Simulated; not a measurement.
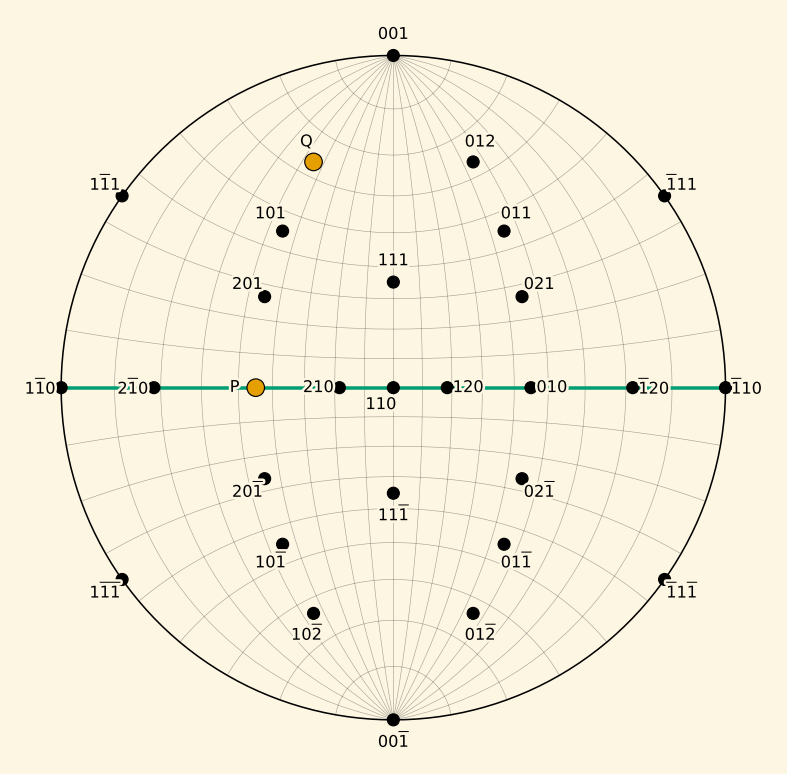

For Ru, the end point of a relaxation with DFT r2SCAN, scalar-relativistic, plane waves, PAW; the starting structure was generated, so it need not be a known form of this composition: stereographic projection of plane normals (upper hemisphere) centred on (1 1 0). The drawing is computed from the coordinates (standard cell, symmetry found to 0.002 Å).

a = 3.785 Å, b = 3.785 Å, c = 3.785 Å, α = 90.00°, β = 90.00°, γ = 90.00°.

> Index the poles marked P, Q.

P is (1 0 0), 45.0° from the centre; Q is (1 0 2), 71.6° from the centre.

> Which zone does the coloured great circle trace?

The zone [0 0 1]: its poles satisfy l = 0.

> What is the angle between the normals of (1 0 2) and (0 1 −1), and what are their d_hkl = 1/|g|?

129.2°; d = 1.693 Å and 2.676 Å.

The r2SCAN cell relaxation behind this took 16 s (wall time) on one thread (processor not recorded). The program was a development build.
